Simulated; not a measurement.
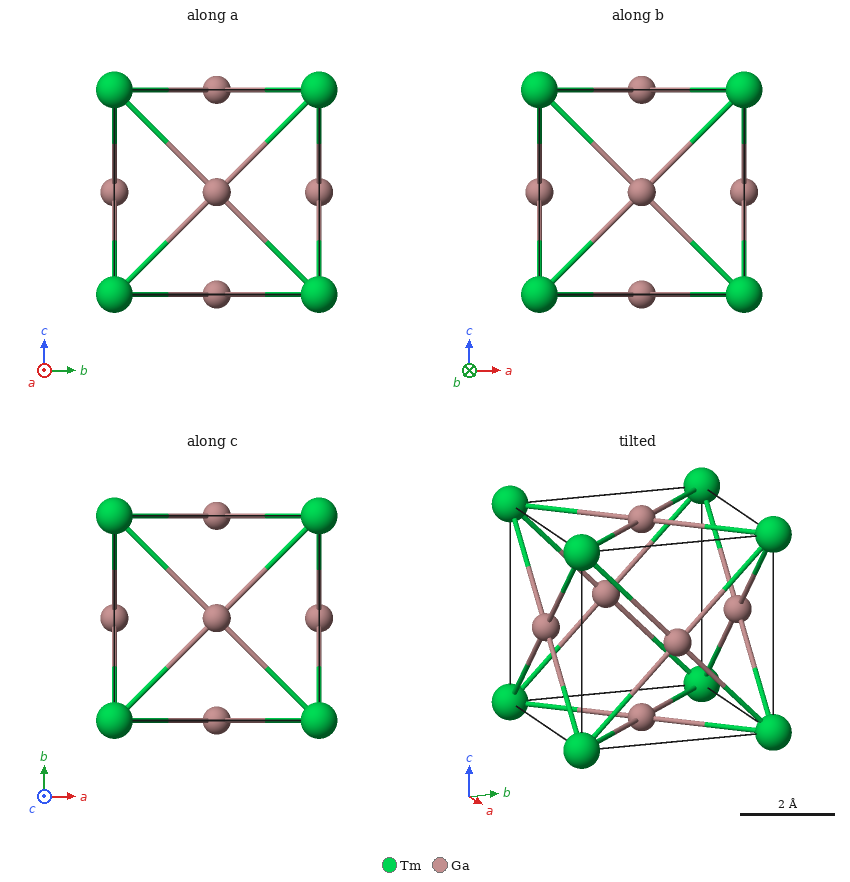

This ball-and-stick model is shown along the a axis, along the b axis, along the c axis and slightly off an axis. Thin lines show the conventional unit cell, with boundary atoms drawn in all their periodic places.

Lattice parameters: a = 4.400 Å, b = 4.400 Å, c = 4.400 Å, α = 90.00°, β = 90.00°, γ = 90.00°.

Question: Convert the drawing into a table of Wyckoff sites.

Answer: Space group Pm-3m (No. 221).
| atom | site | x | y | z |
| --- | --- | --- | --- | --- |
| Tm | 1a | 0.0000 | 0.0000 | 0.0000 |
| Ga | 3c | 0.0000 | 0.5000 | 0.5000 |

The cell started as a structure type known for this compound. The cell was then strained or its atoms displaced on purpose. The program was used for an electronic-structure calculation on it.

Time and hardware: a run of the PBE+U single point behind this (4 atoms in its input) took 23 s of wall time on 2 threads of AMD EPYC 7R43 (Zen 3), with a peak memory of 0.78 GiB. The host was shared, so the time is rough. The program was a development build.
